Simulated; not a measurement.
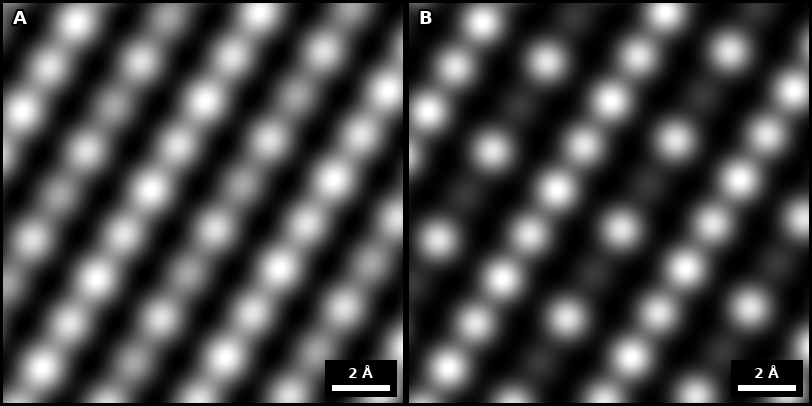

Two simulated images of the same area of Ga2AsP (P4/mmm, No. 123) along [100], with a probe of 1.28 Å. One is incoherent Z contrast (Z^1.8 per atom), the other the projected potential of neutral atoms blurred by the probe (iDPC-like, thin sample). Brightness is counted from the darkest point of the image. Atomic positions: a calculation's starting geometry; the starting structure was generated, so it need not be a known form of this composition.

> Which panel is which, and how can one tell?

B is the Z-contrast image and A the potential image. The columns of 1 P per repeat reach about 22 % of the brightest peak (1 As) in B but about 64 % in A, mainly since the potential grows much more slowly with atomic number.

The PBE single point behind this (4 atoms in its input) took 0.68 s (wall time) on 4 threads of AMD EPYC 9R45 (Zen 5). The host was shared, and the program was a development build.
